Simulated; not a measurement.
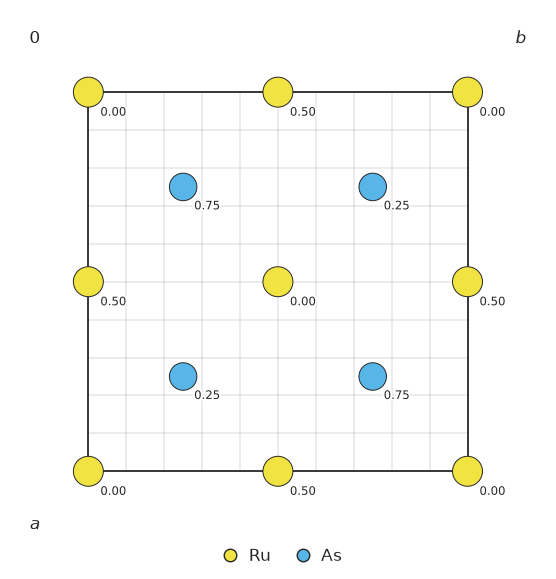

Plan of a unit cell projected along c (a down the page, b across); the numbers are heights as fractions of c, and atoms on the cell's edges are repeated. The grid marks tenths of a and b. Source: the end point of a relaxation with DFT, PAW plane waves, pbe+U; the starting structure was generated, so it need not be a known form of this composition. Geometry calculated from the standardised cell; symmetry tolerance 0.002 Å.

a = 5.456 Å, b = 5.456 Å, c = 5.456 Å, α = 90.00°, β = 90.00°, γ = 90.00°.

> What does the cell contain?

4 Ru, 4 As: AsRu, Z = 4.

> Which space group?

F-43m, No. 216, face-centred cubic.

> Give the fractional coordinates of all atoms, to two places.

```
atom     x     y     z
  Ru  0.00  0.00  0.00
  As  0.25  0.25  0.75
  Ru  0.00  0.50  0.50
  As  0.25  0.75  0.25
  Ru  0.50  0.00  0.50
  As  0.75  0.25  0.25
  Ru  0.50  0.50  0.00
  As  0.75  0.75  0.75
```

Timing: the run behind this (2 atoms in its input) took 31 s of wall time on 2 threads of Arm Neoverse V1. The command was `dft run input.yaml --threads 2 --pin off --max-ram 4096MiB --backend cpu --events-out ev --progress --plain --runs-dir out`. The host was shared, and the program was a development build.
